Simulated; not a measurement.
# Thickness series of a Cu/BN/Cu junction, part 4 of 7

How fast does the current through Cu/BN/Cu fall with each added layer? Both electrodes are Cu fcc(111); the barrier is BN zinc blende(111) (whole bilayers). In the first transport cell, after relaxation, the nearest pair of electrode and barrier is Cu–N at 1.99 Å, along the normal, at the lower face and Cu–B at 2.50 Å, at a slant, at the upper one. All share a net of side 2.567 Å, which strains the lower electrode by +0.0 % and the barrier by +0.0 %, against typed lattice constants near PBE's. The first steps treat the bulk electrodes alone.

PBE DFT, plane waves, PAW files (the session's first sound run).

So far, transmission at the Fermi level (a spin, zone mean): step 4 (T(E) of the junction) 0.0267.

## 5. Conductance, atomic planes in the barrier 4, gap between the electrodes 6.59 Å

Level of this step: PBE DFT, plane waves, PAW files; ballistic transmission by layer matching between semi-infinite leads.

System of this step: Cu/BN/Cu. The cell holds 20 atoms: 16 Cu, 2 N and 2 B. Its edges and angles: a = 2.567 Å, b = 2.567 Å, c = 49.915 Å, α = 90.0°, β = 90.0°, γ = 120.0°. Regions: left electrode, 8 atoms (8 Cu); barrier, 4 atoms (2 N and 2 B); right electrode, 8 atoms (8 Cu). Vacuum lies along c.

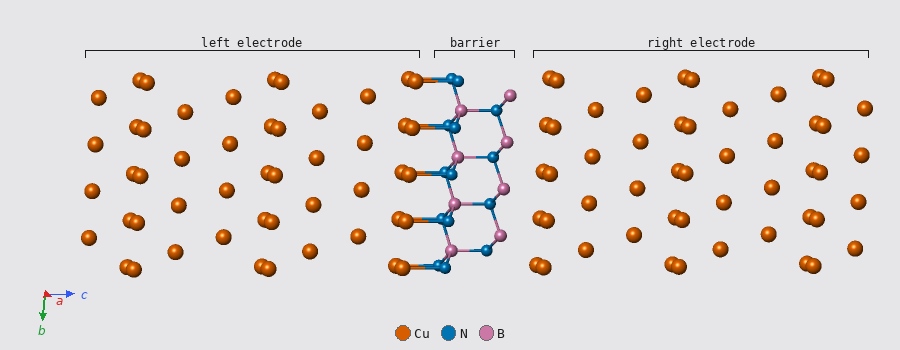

The cell of this step (copper orange, nitrogen blue, boron pink). 1×4×1 cells are drawn. Some periodic images of atoms are drawn too.

The conductance needs T(E) within ten thermal energies of the Fermi level, on steps under 1.5 kT, and a finer mesh (36×36), since the current can rest on few wavevectors.

input.yaml

```yaml
crystal:
  lattice:
    - [2.567, 0.0, 0.0]
    - [-1.2835, 2.2230872115, 0.0]
    - [0.0, 0.0, 49.9149525818]
  atoms:
    - { symbol: Cu, position: [0.66666667, 0.33333333, 0.1402385385] }
    - { symbol: Cu, position: [0.0, 0.0, 0.1822024717] }
    - { symbol: Cu, position: [0.33333333, 0.66666667, 0.2241664049] }
    - { symbol: Cu, position: [0.66666667, 0.33333333, 0.2661303381] }
    - { symbol: Cu, position: [0.0, 0.0, 0.3080942714] }
    - { symbol: Cu, position: [0.33333333, 0.66666667, 0.3500582046] }
    - { symbol: Cu, position: [0.66666667, 0.33333333, 0.3920221378] }
    - { symbol: Cu, position: [0.0, 0.0, 0.4334328726] }
    - { symbol: "N", position: [0.0, 0.0, 0.4733542932] }
    - { symbol: B, position: [0.33333333, 0.66666667, 0.4821677304] }
    - { symbol: "N", position: [0.33333333, 0.66666667, 0.5151971869] }
    - { symbol: B, position: [0.66666667, 0.33333333, 0.5250938158] }
    - { symbol: Cu, position: [0.0, 0.0, 0.5654084315] }
    - { symbol: Cu, position: [0.33333333, 0.66666667, 0.6079778622] }
    - { symbol: Cu, position: [0.66666667, 0.33333333, 0.6499417954] }
    - { symbol: Cu, position: [0.0, 0.0, 0.6919057286] }
    - { symbol: Cu, position: [0.33333333, 0.66666667, 0.7338696619] }
    - { symbol: Cu, position: [0.66666667, 0.33333333, 0.7758335951] }
    - { symbol: Cu, position: [0.0, 0.0, 0.8177975283] }
    - { symbol: Cu, position: [0.33333333, 0.66666667, 0.8597614615] }
kpoints:
  mp_grid: { grid: [12, 12, 1] }
scf:
  occupations: { method: fermi_dirac, width: 0.1 }
  max_iter: 150
hamiltonian:
  xc: pbe
output:
  transmission:
    kmesh: [36, 36]
    e_range: [-0.26, 0.27]
    de: 0.0375
    leads: [[3, 4], [16, 17]]
```

On the command line:

```
dft run input.yaml --threads 4 --pin off --max-ram 12288MiB --backend cpu --events-out ev --progress --plain --runs-dir out
```

Numbers of over 12 decimals in the logs are rounded to 6 here.

What it wrote:

```text
[...]
Crystal: 20 atoms, lattice volume = 284.848 Å³
Basis set: ecut = 420 eV, 5717 PW (Γ)
Bands: 192, of which v1, the nominal top of the filled ones, is band 160 counted from 1 (159 counted from 0)
Symmetry: 6 space group operations
[...]
k-points: 19 of 144 (time reversal used)
[...]
SCF iter   1: F=—  HF=-107084.420248 eV  |F-HF|=—  |Δ(HF+E_count)|=         —  Δρ=1.05e-2  dr2=2.16e1  ethr=1.77e-3  ⟨swp⟩=6.0  Hψ=13481  notcnv=0  defer=259
[...]
SCF iter  11: F=-107084.276645 eV  HF=-107084.276645 eV  |F-HF|=2.40e-8  |Δ(HF+E_count)|=   6.45e-9  Δρ=2.46e-6  dr2=3.67e-8  ethr=3.13e-11  ⟨swp⟩=11.3  Hψ=14683  notcnv=0
SCF 1 converged in 11 iterations: F = -107084.276645 eV  dr2 = 3.67e-8
[...]
transmission: 426 of 4191 steps passed
transmission: 839 of 4191 steps passed
[...]
transmission: 4191 of 4191 steps passed
SCF converged after 11 iterations
Free energy (F): -107084.276645 eV
[...]
Internal energy: -107084.081012 eV  (E = F + TS)
E sigma→0 (E₀):  -107084.178829 eV
Entropy (-TS):   -0.195633 eV (-9.782 meV/atom)
Fermi energy:    10.935907 eV
[...]
--- Band table (eV; the first three rows and the last of 19) ---
  k-point 0: bands = [... 156 lower, 9.2671, 9.2671, 9.2968, 9.2968, 9.3515, 9.3515, 9.3857, 9.3857, ... 28 higher]
  k-point 1: bands = [... 156 lower, 9.2656, 9.3014, 9.3551, 9.3562, 9.3897, 9.4538, 9.5983, 9.7143, ... 28 higher]
  k-point 2: bands = [... 156 lower, 9.3113, 9.3583, 9.3625, 9.4002, 9.4915, 9.5742, 9.8263, 10.1469, ... 28 higher]
  k-point 18: bands = [... 156 lower, 14.2260, 14.2284, 14.2680, 14.3555, 14.3591, 14.3612, 14.3844, 14.5760, ... 28 higher]
--- Transmission ---
  basis      : 55 plane waves across, 33 finite elements along
  points     : 127, standing for a mesh of 36 x 36
  filling    : by the input's occupations and mesh, since the crystals that have channels conduct as metals do. If one of these is a semiconductor, that mesh has misplaced its level
[...]
filled         : 24.1 meV under the level at which it is neutral
    channels       : 7.939815e-1 a spin
    conductance    : 1.0748e15 S/m² at 300 K; may be off by some 0.0 % by where its bands' edges are placed, 2.2 % from the k-mesh, 0.5 % from the distance to neutral
    slowest decay  : 0.0772 /Å at (0.0833, 0.0000)
[...]
filled         : 54.4 meV under the level at which it is neutral
    channels       : 7.847222e-1 a spin
[...]
slowest decay  : 0.0688 /Å at (0.3889, 0.1389)
  junction   : crystal 0 to crystal 1, 13.63 to 34.89 Å
    transmission   : 1.720664e-1 a spin
    conductance    : 2.3446e14 S/m² at 300 K (2.3540e14 on every other point, 2.3467e14 on every other energy)
    error estimate : 0.1 % from the energy spacing and 0.0 % from band edges of the leads and from resonances (wavevectors taken as independent; lower de), 3.1 % from the k-mesh, 5.0 % from the steps of its leads' Hamiltonians or their offsets (lay more layers), 5.2 % from the distance to neutral
    resistance     : 3.3326e-3 Ω µm² beyond half of each lead's own
```

The job ended after 73 s (4 threads of Arm Neoverse V2, shared host; peak memory 1.7 GiB).

This step gave:

* free energy: -107084.2766 eV
* Fermi energy: 10.94 eV
* transmission at the Fermi level (a spin, zone mean): 0.1721
* channels of the lower lead: 0.7940
* channels of the upper lead: 0.7847
* potential step in the lower lead: 24.4 meV
* ballistic conductance of the lower lead: 1.07e15 S/m²
* potential step in the upper lead: 22.9 meV
* ballistic conductance of the upper lead: 1.07e15 S/m²
* junction conductance: 2.34e14 S/m²
* error estimates by source, in the log's order: 0.1, 0, 3.1, 5, 5.2 %
* resistance-area product beyond the leads: 0.003333 Ω um²

One spin. Transmission, zone mean against energy, zero at the Fermi level:

```
energy (eV)  transmission, zone mean
     -0.260                    0.222
     -0.223                    0.214
     -0.185                    0.206
     -0.147                    0.198
     -0.110                    0.190
     -0.072                    0.185
     -0.035                    0.179
      0.003                    0.172
      0.040                    0.166
      0.077                    0.160
      0.115                    0.154
      0.152                    0.150
      0.190                    0.146
      0.228                    0.143
      0.265                    0.139
```

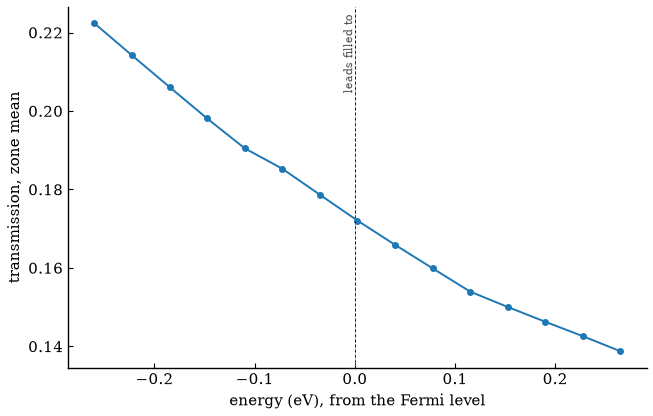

Transmission, zone mean, plotted against energy.

One spin. Table of open channels, zone mean by energy, zero at the Fermi level:

```
energy (eV)  lower lead  upper lead
     -0.260       0.780       0.789
     -0.223       0.780       0.780
     -0.185       0.780       0.780
     -0.147       0.780       0.780
     -0.110       0.785       0.780
     -0.072       0.785       0.785
     -0.035       0.785       0.785
      0.003       0.794       0.785
      0.040       0.794       0.794
      0.077       0.803       0.799
      0.115       0.822       0.803
      0.152       0.822       0.822
      0.190       0.822       0.822
      0.228       0.822       0.822
      0.265       0.822       0.822
```

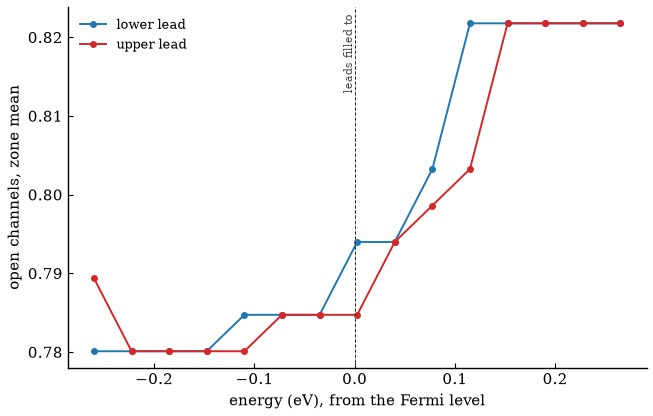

Open channels, zone mean, plotted against energy.

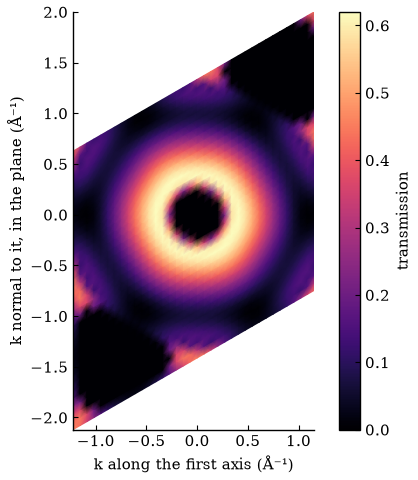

Transmission over k1 and k2. At 0.0025 eV from the Fermi level.

G = 2.3e14 S/m² (1/G = 0.00427 Ω µm²). The largest error estimate is 5.2 %, from the leads' distance from neutrality. In the worse lead the potential repeats within 24.4 meV, which the program lets pass. By hand, Landauer's formula with T at one energy: G = (e²/h) ΣT / A = 3.874e-5 S × 0.344 / 5.707 Å² = 2.3e14 S/m², with T summed over both spins. The printed value averages T over the Fermi window and is 1.0 times this.

## 6. Conductance, atomic planes in the barrier 6, gap between the electrodes 8.7 Å

System of this step: Cu/BN/Cu. The cell holds 22 atoms: 16 Cu, 3 N and 3 B. Cell: a = 2.567 Å, b = 2.567 Å, c = 52.023 Å, α = 90.0°, β = 90.0°, γ = 120.0°. Regions: left electrode, 8 atoms (8 Cu); barrier, 6 atoms (3 N and 3 B); right electrode, 8 atoms (8 Cu). Vacuum lies along c.

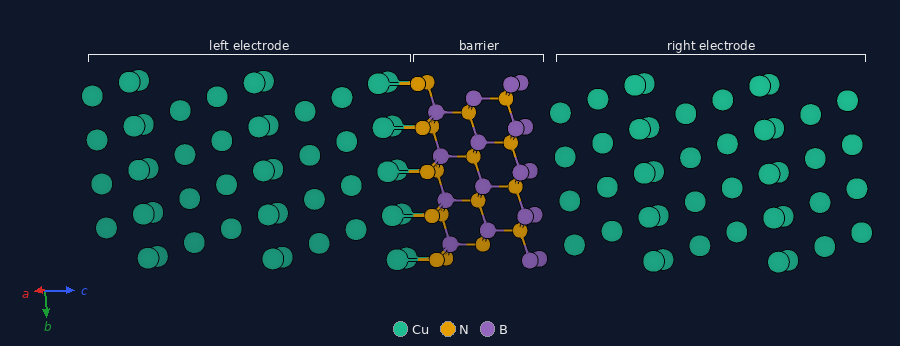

The cell of this step (copper teal, nitrogen orange, boron purple). Bonds to atoms that aren't drawn are left out. 1×4×1 cells are drawn. Some periodic images of atoms are drawn too.

Barrier layers are added or taken out in the middle, and the relaxed faces stay.

input.yaml

```yaml
crystal:
  lattice:
    - [2.567, 0.0, 0.0]
    - [-1.2835, 2.2230872115, 0.0]
    - [0.0, 0.0, 52.0230944346]
  atoms:
    - { symbol: Cu, position: [0.66666667, 0.33333333, 0.1345556253] }
    - { symbol: Cu, position: [0.0, 0.0, 0.1748190459] }
    - { symbol: Cu, position: [0.33333333, 0.66666667, 0.2150824666] }
    - { symbol: Cu, position: [0.66666667, 0.33333333, 0.2553458873] }
    - { symbol: Cu, position: [0.0, 0.0, 0.295609308] }
    - { symbol: Cu, position: [0.33333333, 0.66666667, 0.3358727287] }
    - { symbol: Cu, position: [0.66666667, 0.33333333, 0.3761361494] }
    - { symbol: Cu, position: [0.0, 0.0, 0.415868789] }
    - { symbol: "N", position: [0.0, 0.0, 0.4541724662] }
    - { symbol: B, position: [0.33333333, 0.66666667, 0.4626287548] }
    - { symbol: "N", position: [0.33333333, 0.66666667, 0.4943197523] }
    - { symbol: B, position: [0.66666667, 0.33333333, 0.503561553] }
    - { symbol: "N", position: [0.66666667, 0.33333333, 0.534945694] }
    - { symbol: B, position: [0.0, 0.0, 0.5443385304] }
    - { symbol: Cu, position: [0.33333333, 0.66666667, 0.5830194692] }
    - { symbol: Cu, position: [0.66666667, 0.33333333, 0.6238638506] }
    - { symbol: Cu, position: [0.0, 0.0, 0.6641272713] }
    - { symbol: Cu, position: [0.33333333, 0.66666667, 0.704390692] }
    - { symbol: Cu, position: [0.66666667, 0.33333333, 0.7446541127] }
    - { symbol: Cu, position: [0.0, 0.0, 0.7849175334] }
    - { symbol: Cu, position: [0.33333333, 0.66666667, 0.8251809541] }
    - { symbol: Cu, position: [0.66666667, 0.33333333, 0.8654443747] }
kpoints:
  mp_grid: { grid: [12, 12, 1] }
scf:
  occupations: { method: fermi_dirac, width: 0.1 }
  max_iter: 150
hamiltonian:
  xc: pbe
output:
  transmission:
    kmesh: [36, 36]
    e_range: [-0.26, 0.27]
    de: 0.0375
    leads: [[3, 4], [18, 19]]
```

What it wrote:

```text
[...]
Crystal: 22 atoms, lattice volume = 296.878 Å³
Basis set: ecut = 420 eV, 5939 PW (Γ)
Bands: 197, of which v1, the nominal top of the filled ones, is band 164 counted from 1 (163 counted from 0)
Symmetry: 6 space group operations
[...]
k-points: 19 of 144 (time reversal used)
[...]
SCF iter   1: F=—  HF=-107626.631931 eV  |F-HF|=—  |Δ(HF+E_count)|=         —  Δρ=1.16e-2  dr2=2.20e1  ethr=1.77e-3  ⟨swp⟩=6.1  Hψ=13985  notcnv=0  defer=252
[...]
SCF iter  12: F=-107626.407140 eV  HF=-107626.407140 eV  |F-HF|=3.55e-8  |Δ(HF+E_count)|=   3.87e-8  Δρ=3.30e-6  dr2=4.72e-8  ethr=3.05e-11  ⟨swp⟩=11.6  Hψ=15316  notcnv=0
SCF 1 converged in 12 iterations: F = -107626.407140 eV  dr2 = 4.72e-8
[...]
transmission: 446 of 4445 steps passed
transmission: 889 of 4445 steps passed
[...]
transmission: 4445 of 4445 steps passed
SCF converged after 12 iterations
Free energy (F): -107626.407140 eV
[...]
Internal energy: -107626.207851 eV  (E = F + TS)
E sigma→0 (E₀):  -107626.307496 eV
Entropy (-TS):   -0.199289 eV (-9.059 meV/atom)
Fermi energy:    10.960139 eV
[...]
--- Band table (eV; the first three rows and the last of 19) ---
  k-point 0: bands = [... 160 lower, 9.3162, 9.3207, 9.3207, 9.3747, 9.3814, 9.3814, 9.4105, 9.4105, ... 29 higher]
  k-point 1: bands = [... 160 lower, 9.3124, 9.3252, 9.3850, 9.4146, 9.4219, 9.5833, 9.7848, 9.9396, ... 29 higher]
  k-point 2: bands = [... 160 lower, 9.3351, 9.3938, 9.4080, 9.4251, 9.6452, 9.7065, 9.8635, 10.2346, ... 29 higher]
  k-point 18: bands = [... 160 lower, 14.2518, 14.2569, 14.2936, 14.3827, 14.3858, 14.3876, 14.4089, 14.6145, ... 29 higher]
--- Transmission ---
  basis      : 55 plane waves across, 35 finite elements along
  points     : 127, standing for a mesh of 36 x 36
[...]
filled         : 28.6 meV under the level at which it is neutral
    channels       : 7.939815e-1 a spin
[...]
slowest decay  : 0.0759 /Å at (0.0833, 0.0000)
[...]
filled         : 55.4 meV under the level at which it is neutral
    channels       : 7.847222e-1 a spin
[...]
slowest decay  : 0.0691 /Å at (0.0833, 0.0000)
  junction   : crystal 0 to crystal 1, 13.63 to 36.99 Å
    transmission   : 6.350628e-2 a spin
[...]
resistance     : 1.0634e-2 Ω µm² beyond half of each lead's own
```

It took 81 s on 4 threads; peak memory 1.8 GiB; 5.2 min of CPU time.

Numbers from this step:

* free energy: -107626.4071 eV
* Fermi energy: 10.96 eV
* transmission at the Fermi level (a spin, zone mean): 0.06351
* potential step in the lower lead: 25 meV
* potential step in the upper lead: 23.1 meV
* junction conductance: 8.65e13 S/m²
* error estimates by source, in the log's order: 0.1, 0, 5.2, 6.4, 7.2 %
* resistance-area product beyond the leads: 0.01063 Ω um²

One spin. Transmission, zone mean against energy, zero at the Fermi level:

```
energy (eV)  transmission, zone mean
     -0.260                   0.0910
     -0.223                   0.0859
     -0.185                   0.0812
     -0.147                   0.0768
     -0.110                   0.0728
     -0.072                   0.0696
     -0.035                   0.0665
      0.003                   0.0635
      0.040                   0.0605
      0.077                   0.0572
      0.115                   0.0537
      0.152                   0.0516
      0.190                   0.0498
      0.228                   0.0481
      0.265                   0.0461
```

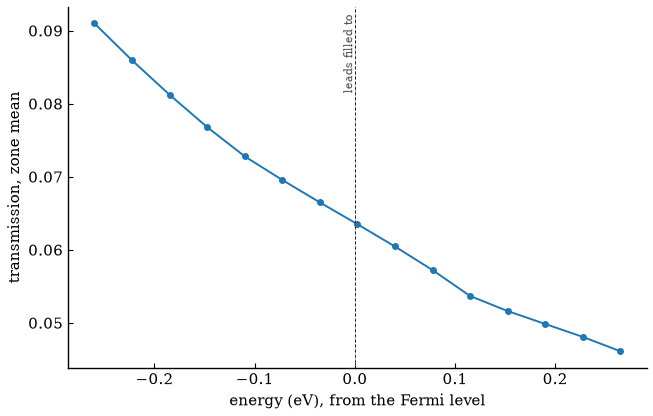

Transmission, zone mean, plotted against energy.

One spin. Open channels, zone mean against energy, zero at the Fermi level:

```
energy (eV)  lower lead  upper lead
     -0.260       0.780       0.789
     -0.223       0.780       0.780
     -0.185       0.780       0.780
     -0.147       0.780       0.780
     -0.110       0.785       0.780
     -0.072       0.785       0.785
     -0.035       0.785       0.785
      0.003       0.794       0.785
      0.040       0.794       0.794
      0.077       0.803       0.799
      0.115       0.831       0.803
      0.152       0.822       0.822
      0.190       0.822       0.822
      0.228       0.822       0.822
      0.265       0.822       0.822
```

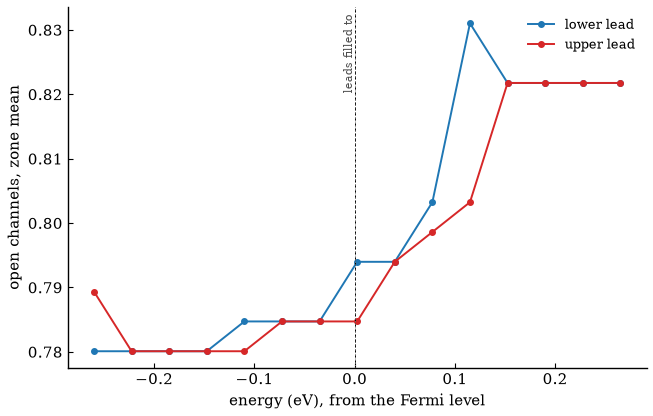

Open channels, zone mean, plotted against energy.

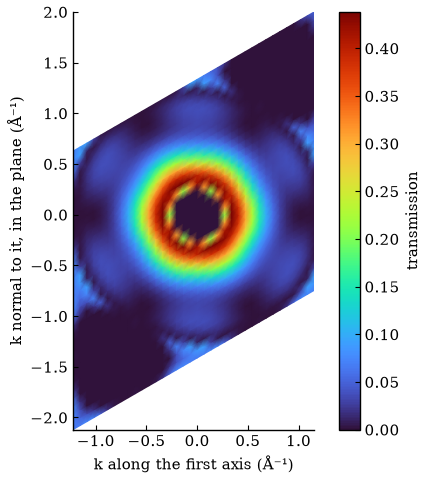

Transmission over k1 and k2. At 0.0025 eV from the Fermi level.

G = 8.6e13 S/m² (1/G = 0.0116 Ω µm²), 0.37 times the step before of this kind. The largest error estimate is 7.2 %, from the leads' distance from neutrality. In the worse lead the potential repeats within 25 meV, which the program lets pass, though it still puts 6.4 % of error on the junction's conductance through them.

(Part 4 of 7 ends here.)

[Logs are printed without paths, hosts, clocks, repeated set-up lines and the standing remarks that a program may print on its own settings, such as how far it seeks lower states.]

[Hosts, paths, dates, database ids (printed as entryN), source tags and the programs' standing remarks are cut or masked in the printed files.]
